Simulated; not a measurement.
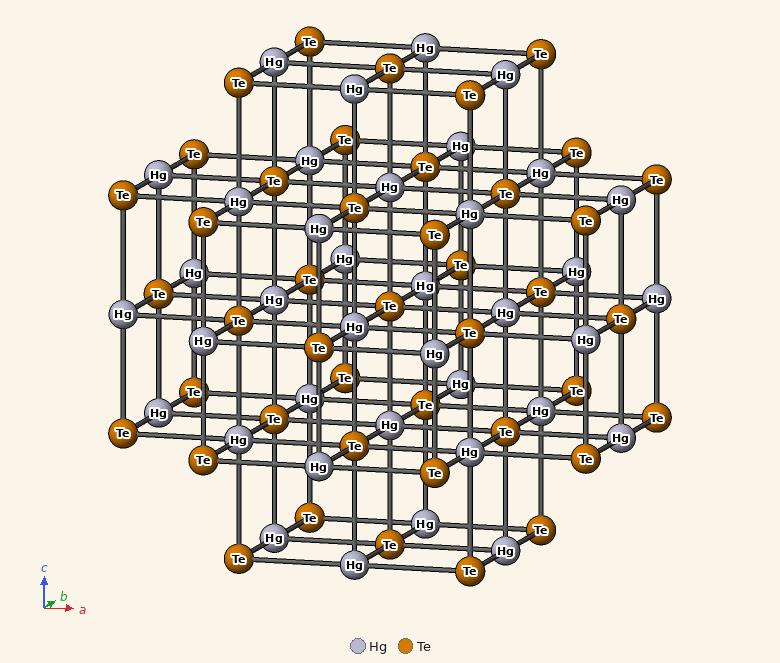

System HgTe (space group Fm-3m, No. 225); source of the atomic positions: the input geometry of an electronic-structure calculation (not necessarily at equilibrium); the starting structure was generated, so it need not be a known form of this composition.

Bonds are taken as Hg–Te below 3.4 Å. The graph is simplified in the usual way: terminal and isolated atoms are pruned, two-connected atoms become edges.

> What kind of net remains, and which atoms are its nodes?

A uninodal 6-connected, three-periodic net: Hg and Te are 6-connected nodes.

> Name the underlying net.

It is the pcu net, known from NaCl, ReO3 and the B-X framework of perovskite.

> Is the net interpenetrated?

It is a single net, without interpenetration.

> How many nodes does the smallest cycle have?

Four.

Cost: the HSE06 single point behind this (2 atoms in its input) needed 19 s (wall time) on 4 threads (processor not recorded). The program was a development build.
